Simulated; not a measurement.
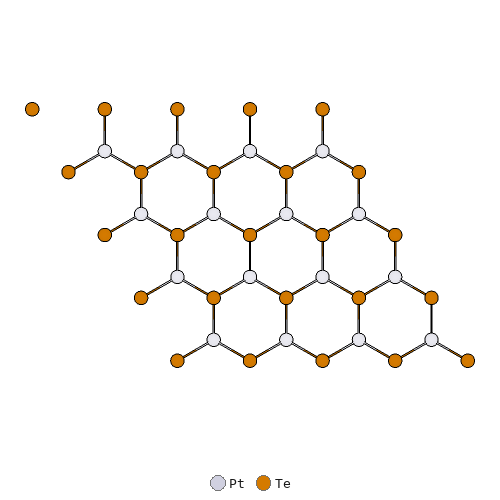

The system is CO on a two-dimensional sheet of Te₂Pt of the 1H type (12 atoms of substrate and one adsorbate in a 2 × 2 cell); the picture shows it without the atoms that are moved over the map. 
- CO (O end down) is moved over the surface cell at a fixed height above a rigid substrate; the origin of the map has the adsorbate above Te5; the height is held at 3.10 Å.
- Places are given modulo a cell vector. The map is drawn in real space over the plane of the surface.
- Grid: 6 × 6 points; 10 points were computed and 26 follow by symmetry.
- Places are given in fractions of the 1 × 1 surface cell.
- Energies are in meV, from the lowest grid point.
- At a fixed height the lowest place need not be the adsorption site.
- The calculation used DFT PBE+D3(BJ), scalar-relativistic, plane waves, PAW. Settings: cutoff 420 eV, k-mesh 6×6×1, gaussian smearing 0.1 eV, no spin polarisation.

Range: position of O13 along the first surface vector from 0.000 to 0.833; position of O13 along the second surface vector from 0.000 to 0.833.

Q: What landscape does the calculation give?

A: The lowest grid point is at a threefold hollow over a second-layer Pt atom, (4/6, 2/6) of the cell vectors. A higher local minimum lies near a threefold hollow, (2/6, 4/6) of the cell vectors (7 meV above the lowest at that grid point). The highest grid point, the top site over a surface Te atom, (0/6, 0/6) of the cell vectors, lies 113 meV above the lowest. On the interpolated surface the easiest way out of the lowest well to the well at a threefold hollow, (2/6, 4/6) of the cell vectors passes a barrier of about 13 meV.

```tsv
second ↓, first →	0/6	1/6	2/6	3/6	4/6	5/6
5/6	85	48	15	15	48	85
4/6	35	15	7	15	35	46
3/6	12	15	15	12	11	11
2/6	35	48	35	11	0	11
1/6	85	85	46	11	11	46
0/6	113	85	35	12	35	85
```

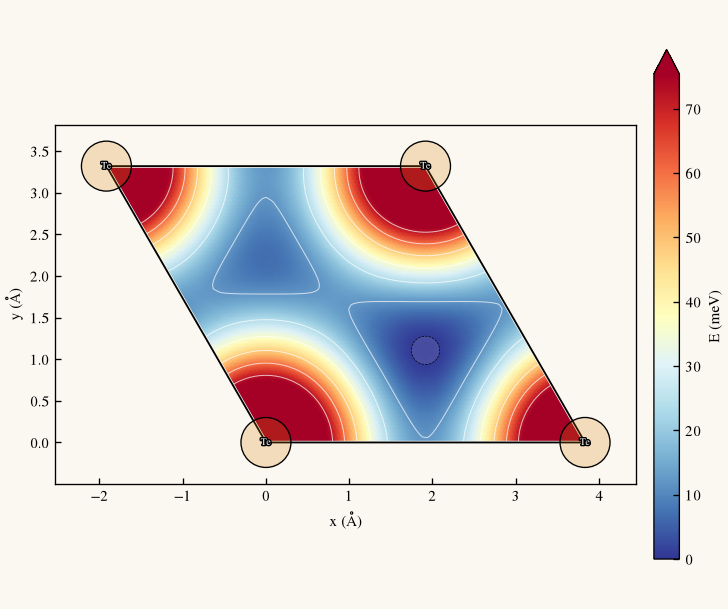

In the figure: a smooth colour map with a few white contour lines, labelled circles for the atoms of the top layer and small ones for the second layer, the outline of one cell of the plane, one colour for all values above the top of the scale. Between grid points the surface is interpolated.

Each point was launched as `dft run input.yaml --threads 2 --pin off --max-ram 6144MiB --backend cpu --events-out ev --progress --plain --runs-dir out`. The whole map (10 points run) took 20 min on 2 threads of Arm Neoverse V1 (shared host).

PAW datasets: the set soft_1.
